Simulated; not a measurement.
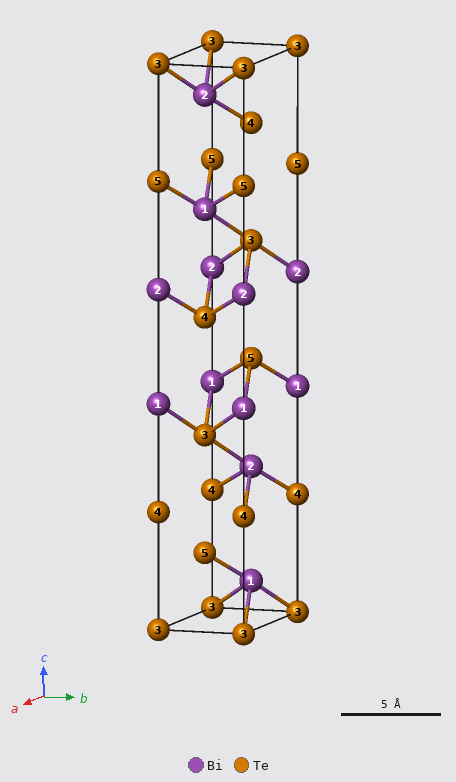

Fig. 1: The structure as given in the input (ball-and-stick view of the cell 3 times as large as that of the calculation, set on its symmetry axes, seen at an oblique angle; atoms are numbered from 1 in the order of the input). Near neighbours in the crystal (not all of them lie inside the picture): Bi has 6 Te at 3.12 to 3.23 Å; Te has 6 Bi at 3.23 Å; Te has 3 Bi at 3.12 Å.

Bi2Te3: single-point calculation

System: Bi2Te3 (R-3m, 5 atoms in the cell).
Method: DFT PBE, scalar-relativistic, plane waves, PAW, no spin polarisation.

Figures and captions count atoms from 1; the log counts them from 0 in places.

**Output**
```
basis.fft_grid_basis auto: the FFT boxes are laid along the combinations [[1, 0, -1], [0, 1, -1], [0, 0, 1]] of the cell's own vectors, 4.384, 4.384 and 10.485 Å long. The dense box has 30×30×72 points. Along the cell's own vectors, as sized, it would have 72×72×72, 5.76 times as many. Of the 12 symmetry operations that the crystal satisfies within crystal.symmetry.tolerance (time reversal apart; of a slab, those that keep its plane) the dense box along the cell's own vectors carries 12, and the one as laid loses 8 of those. basis.fft_grid_basis: typed keeps the cell's own vectors: state it where this run's energies or levels are differenced outside the engine with another run's, or held beside a run that keeps those vectors.
Engine: dft, x86_64-unknown-linux-gnu
Pseudopotentials: kind: paw
Pseudopotential: Bi, paw, valence charge 15, recommended cutoff 420 eV (normal), Bi.paw
Pseudopotential: Te, paw, valence charge 16, recommended cutoff 420 eV (normal), Te.paw
Functional definition: PBE
  parameter kappa = 0.804
  parameter beta = 0.06672455060314922
  exchange = pbe_x(kappa = kappa, mu = beta*pi^2/3)
  correlation = pbe_c(beta = beta)
Crystal: 5 atoms, lattice volume = 169.357 Å³
Basis set: ecut = 420 eV, 3323 PW (Γ), FFT grids on a1−a3, a2−a3, a3, exchange–correlation on 60×60×144 points (8 copies of the dense FFT grid, shifted against one another)
Bands: 47, of which v1, the nominal top of the filled ones, is band 39 counted from 1 (38 counted from 0)
Symmetry: 12 space group operations
Space group: R-3m (ITA 166), of the structure as read, at distance tolerance 5.5e-5 Å
k-points: 65 of 512
Non-local potential: Bi, projectors of the file, l = 0: 2, l = 1: 2, l = 2: 2, l = 3: 2
Non-local potential: Te, projectors of the file, l = 0: 2, l = 1: 2, l = 2: 2, l = 3: 2
PAW form: soft (Blöchl's): semilocal exchange-correlation on the pseudo side does not see the compensation charge
PAW one-centre angular grid: Bi, 590 points (default); XC on 64 Gauss nodes
PAW one-centre angular grid: Te, 590 points (default); XC on 64 Gauss nodes
Initial density: superposition of atomic densities (neutral atoms: chi_scale 0, normalization atom), corrected by the library's trained network
Initial wavefunctions: pseudopotential atomic-orbital guess
Functional: x = pbe(κ = 0.804, μ = 0.2195149727645171), c = pbe(β = 0.06672455060314922)
SCF iter   1: F=—  HF=-45734.072693 eV  |F-HF|=—  |Δ(HF+E_count)|=         —  Δρ=9.29e-4  dr2=2.35e-3  ethr=1.77e-3  ⟨swp⟩=9.6  Hψ=13447  notcnv=0  defer=6
preconditioner: auto → Resta (q_TF=auto, 2.398 Å⁻¹)  ε∞=4.3  [insulator: Δε(μ)=0.344 eV  Ē_g=8.372 eV  σ=0.050 eV  W_gap=1.00  n_scr=42 (ndim 8)  ℏωp=15.1 eV  f_vac=0.014  D(μ)=0.00/eV (n_scr^D=0)  ε∞_Penn≈4.3]
SCF iter   2: F=—  HF=-45734.069580 eV  |F-HF|=—  |Δ(HF+E_count)|=   3.11e-3  Δρ=5.03e-4  dr2=7.09e-4  ethr=3.02e-6  ⟨swp⟩=3.0  Hψ=6441  notcnv=0  defer=36
SCF iter   3: F=—  HF=-45734.069670 eV  |F-HF|=—  |Δ(HF+E_count)|=   9.01e-5  Δρ=2.90e-4  dr2=1.55e-4  ethr=9.09e-7  ⟨swp⟩=2.5  Hψ=4313  notcnv=0  defer=6
automatic band count: iteration 3 solves 46 bands in place of 47: the levels show a gap, and the empty bands left out lie too high to hold charge; the band table lists the bands solved (type scf.n_extra_bands for more)
SCF iter   4: F=—  HF=-45734.069771 eV  |F-HF|=—  |Δ(HF+E_count)|=   1.01e-4  Δρ=1.24e-4  dr2=4.05e-5  ethr=1.99e-7  ⟨swp⟩=3.0  Hψ=5315  notcnv=0  defer=6
SCF iter   5: F=—  HF=-45734.069767 eV  |F-HF|=—  |Δ(HF+E_count)|=   4.33e-6  Δρ=5.87e-5  dr2=6.62e-6  ethr=5.19e-8  ⟨swp⟩=2.0  Hψ=3573  notcnv=0  defer=6
SCF iter   6: F=—  HF=-45734.069768 eV  |F-HF|=—  |Δ(HF+E_count)|=   1.35e-6  Δρ=8.82e-6  dr2=1.82e-7  ethr=8.48e-9  ⟨swp⟩=3.0  Hψ=5479  notcnv=0  defer=6
SCF iter   7: F=-45734.069768 eV  HF=-45734.069768 eV  |F-HF|=4.98e-9  |Δ(HF+E_count)|=   2.70e-7  Δρ=2.94e-6  dr2=1.68e-8  ethr=1.28e-10  ⟨swp⟩=8.8  Hψ=12979  notcnv=0
SCF 1 converged in 7 iterations: F = -45734.069768 eV  dr2 = 1.68e-8
  greatest PAW one-centre occupation: 0.998 electrons in one spin orbital (limit 2), on the Te atom at site 4 (counted from 0), in its partial waves of l = 2
```

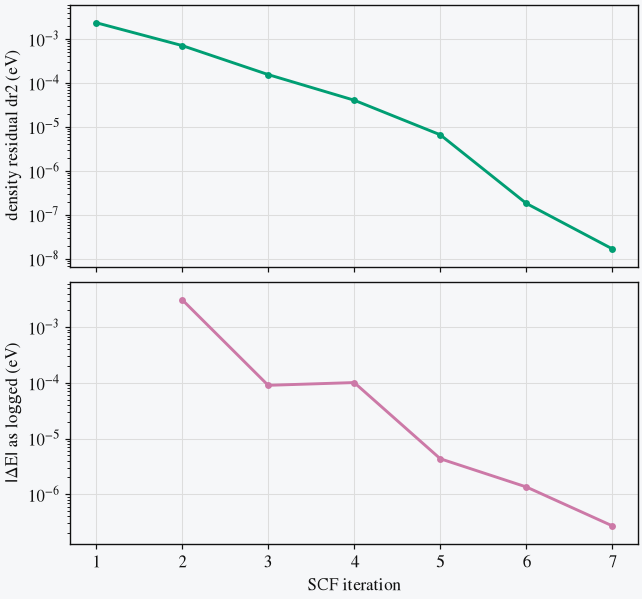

Fig. 2: Convergence of the self-consistent field: density residual dr2 and size of the energy change against the SCF iteration. The residual falls at every step.

```
SCF converged after 7 iterations
Free energy (F): -45734.069768 eV
Harris-Foulkes:  -45734.069768 eV  (|F-HF|=4.98e-9)
Internal energy: -45734.069768 eV  (E = F + TS)
E sigma→0 (E₀):  -45734.069768 eV
Fermi energy:    9.487910 eV
--- Per-component energies (eV) ---
  E_band       = -991.213104
  E_kinetic    = 1143.605195
  E_local      = -6832.871055  (includes V_loc(G=0)·N_el)
  E_nonlocal   = 191.349641
  E_hartree    = 3409.715297
  E_xc         = -676.128863
  E_vxc        = -601.435500  (∫ρ·V_xc dr)
  E_paw        = -35312.380820  (= ΣΔE_a)
  E_vpaw       = -1711.292704  (= ΣTr[D̂ρ^β])
  E_aug_tail   = -0.001457  (compensation charges beyond the density's cutoff)
  E_ewald      = -7657.357706
  E_smearing   = -0.000000  (= −TS)
  E_closure    = 0.000000  (closes the sum)
  Σ components = -45734.069768   (vs F -45734.069768, Δ=0.00e0)
--- Forces (eV/Å), atoms counted from 1 ---
  atom   1  Bi     0.00000000    -0.00000000     0.49473283
  atom   2  Bi    -0.00000000     0.00000000    -0.49473283
  atom   3  Te    -0.00000000     0.00000000     0.00000000
  atom   4  Te     0.00000000    -0.00000000     0.43850869
  atom   5  Te    -0.00000000     0.00000000    -0.43850869
  max |Σ_I F_I| component: 1.11e-16 eV/Å
--- Stress (GPa, compression-positive) ---
        1.495929       0.000000       0.000000
        0.000000       1.495929       0.000000
        0.000000       0.000000       0.855997
  P = ⅓ Tr σ = 1.2826 GPa (12.826 kbar)
--- Band table (eV; the first three rows and the last of 65) ---
  k-point 0: bands = ["-27.3700", "-27.3698", "-27.3698", "-27.3672", "-27.3616", "-27.3616", "-27.3519", "-27.3519", "-27.3517", "-27.3517", "-27.3464", "-27.3414", "-27.3414", "-27.3149", "-27.3149", "-13.8890", "-13.8890", "-13.8870", "-13.8870", "-13.8828", "-13.8814", "-13.8783", "-13.8783", "-13.8767", "-13.8767", "-3.9859", "-3.1245", "-2.1795", "0.3382", "0.7824", "6.9616", "7.2077", "7.5672", "7.5672", "7.7214", "7.7214", "8.5249", "8.5249", "9.3197", "9.6561", "9.9127", "9.9127", "11.4247", "11.4435", "11.4435", "14.1466"]
  k-point 1: bands = ["-27.3704", "-27.3698", "-27.3689", "-27.3673", "-27.3617", "-27.3615", "-27.3521", "-27.3519", "-27.3515", "-27.3513", "-27.3463", "-27.3415", "-27.3414", "-27.3149", "-27.3148", "-13.8902", "-13.8880", "-13.8874", "-13.8854", "-13.8818", "-13.8806", "-13.8789", "-13.8783", "-13.8774", "-13.8764", "-3.8497", "-3.0141", "-2.0781", "0.2228", "0.6768", "6.2891", "6.4756", "7.0901", "7.1949", "7.9312", "7.9736", "8.1292", "8.3889", "8.5780", "10.5580", "10.5653", "10.7155", "11.2481", "11.3014", "11.6751", "13.6975"]
  k-point 2: bands = ["-27.3705", "-27.3700", "-27.3678", "-27.3676", "-27.3621", "-27.3611", "-27.3525", "-27.3519", "-27.3513", "-27.3508", "-27.3461", "-27.3416", "-27.3415", "-27.3149", "-27.3143", "-13.8935", "-13.8910", "-13.8848", "-13.8825", "-13.8823", "-13.8797", "-13.8782", "-13.8768", "-13.8762", "-13.8751", "-3.4492", "-2.7100", "-1.7961", "-0.2075", "0.3728", "5.4136", "5.7633", "6.0700", "6.6022", "7.2098", "7.2507", "8.3567", "8.4846", "8.6908", "10.3241", "10.6915", "10.7301", "11.8178", "11.8843", "12.8986", "13.1405"]
  k-point 64: bands = ["-27.3700", "-27.3698", "-27.3698", "-27.3672", "-27.3616", "-27.3616", "-27.3519", "-27.3519", "-27.3517", "-27.3517", "-27.3464", "-27.3414", "-27.3414", "-27.3149", "-27.3149", "-13.8890", "-13.8890", "-13.8870", "-13.8870", "-13.8827", "-13.8815", "-13.8783", "-13.8783", "-13.8767", "-13.8767", "-3.8534", "-3.4783", "-1.5641", "-0.6215", "1.4365", "6.4104", "7.4861", "7.4861", "7.8342", "8.0784", "8.0784", "8.1094", "8.1094", "8.7738", "10.3603", "10.4322", "10.4322", "10.9577", "10.9577", "11.0368", "13.8743"]
```

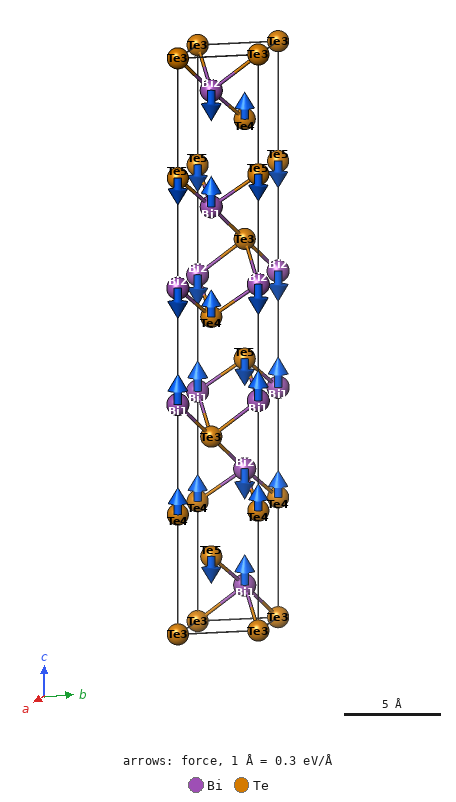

Fig. 3: Forces on the atoms as blue arrows (ball-and-stick view of the cell 3 times as large as that of the calculation, set on its symmetry axes, seen slightly off an axis; atoms are numbered from 1 in the order of the input). The largest act on Bi1, Bi2 (0.49 eV/Å); Te4, Te5 (0.44 eV/Å). The geometry is not a stationary point of this energy.

This output came from the following input.

**The input**
```yaml
crystal:
  lattice:
    - [2.191963565, 1.2655307543, 10.1752982818]
    - [-2.191963565, 1.2655307543, 10.1752982818]
    - [0.0, -2.5310615087, 10.1752982818]
  atoms:
    - { symbol: Bi, position: [0.399, 0.399, 0.399] }
    - { symbol: Bi, position: [0.601, 0.601, 0.601] }
    - { symbol: Te, position: [0.0, 0.0, 0.0] }
    - { symbol: Te, position: [0.208, 0.208, 0.208] }
    - { symbol: Te, position: [0.792, 0.792, 0.792] }
basis:
  ecutwfc: 420
  ecutrho_ratio: 4
kpoints:
  mp_grid: { grid: [8, 8, 8] }
hamiltonian:
  xc: pbe
scf:
  occupations: { method: gaussian, width: 0.05 }
output:
  forces: true
  stress: true
  eigenvalues: true
```

Command:
```bash
dft run input.yaml --threads 8 --pin off --max-ram 15360MiB --backend cpu --events-out ev --progress --plain --runs-dir out
```

**Results in brief**

| quantity | value |
| --- | --- |
| outcome | converged |
| space group (tolerance 0.01 Å) | R-3m (166) |
| electrons treated | 78 |
| free energy | −45734.0698 eV |
| Fermi energy | 9.488 eV |
| gap on the k-point mesh | 0.34 eV |
| pressure | 1.28 GPa |
| largest force (length of the vector) | 0.495 eV/Å |
| hardware | 8 threads of Intel Xeon (Sapphire Rapids), 32 GiB of memory available, shared host |
| wall time | 3 s (CPU time 21 s) |
| peak memory | 0.93 GiB |

**Remarks**

Spin–orbit coupling is left out, which matters for Bi.
